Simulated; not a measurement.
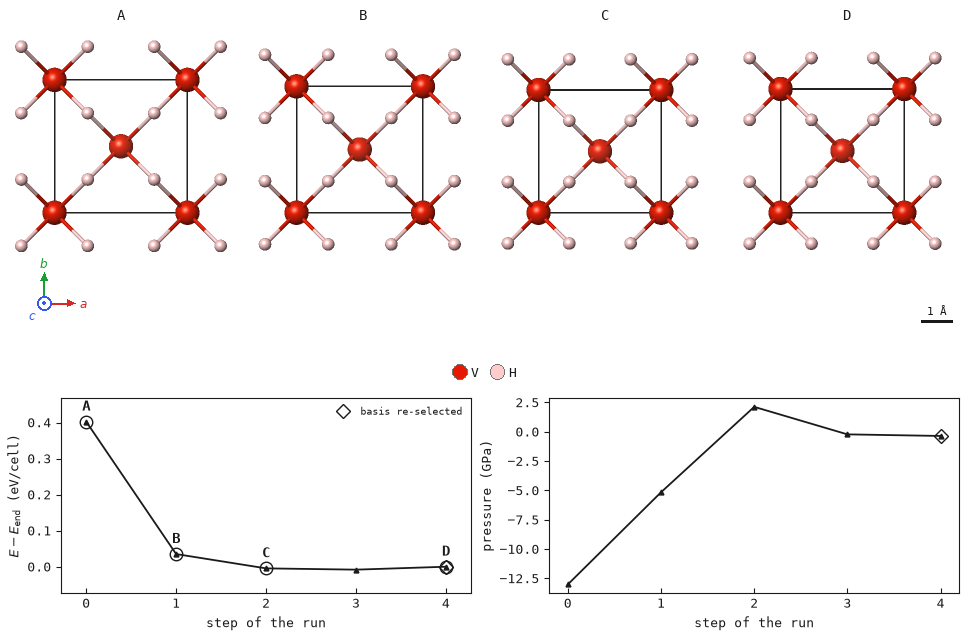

Frames of a relaxation of a crystal of VH4 (a generated structure, set up in Im-3m) (coarse preliminary run), marked on the history of the run. Style: ball-and-stick. Shown: the conventional cell (2 times the calculation's cell), along the c axis. Lengths and directions refer to the drawn axes.

Method: DFT PBE, scalar-relativistic, plane waves, PAW. (plane-wave cutoff 420 eV; k-point mesh 6 × 6 × 6; occupations gaussian; smearing width 0.1 eV; collinear spin; cell and atoms relaxed; force threshold 0.04 eV/Å; at most 70 steps)

Q: Describe the path.

A: The atoms keep their places relative to the cell (all moves are under 0.005 Å). The drawn cell changes as follows: a = b = c 4.413 → 4.111 Å (−6.8 %); the volume changes by −19.1 %. Some distances before and after: H–V 1.911 → 1.780 Å. The space group stays Im-3m (No. 229). Over 3 accepted moves (4 points after the start) the energy falls by 0.402 eV per cell of the calculation. All forces vanish by symmetry, so only the cell relaxes. Pressure: −13.02 GPa at the start and −0.36 GPa at the end. At 1 point the geometry stayed and the basis and grid were re-selected for the new cell (energy shift of 8.1 meV per cell of the calculation at most each time). Cost: 9.1 s on 1 thread of Arm Neoverse V1 (shared host), peak memory 0.28 GiB. Energy changes below include the shifts from bases selected anew. From step 0 to 1: volume −13.9 %, energy −0.367 eV per cell of the calculation. From step 1 to 2: volume −8.4 %, energy −39.7 meV per cell of the calculation. From step 2 to 4: volume +2.5 %, energy +4.5 meV per cell of the calculation.

```
step  E − E(0), meV/atom  pressure, GPa  volume, Å³/atom                      note
   0                0.00         -13.02            8.594                          
   1              -73.44          -5.16            7.397                          
   2              -81.38           2.12            6.779                          
   3              -82.09          -0.22            6.948                          
   4              -80.47          -0.36            6.948  same geometry, new basis
```
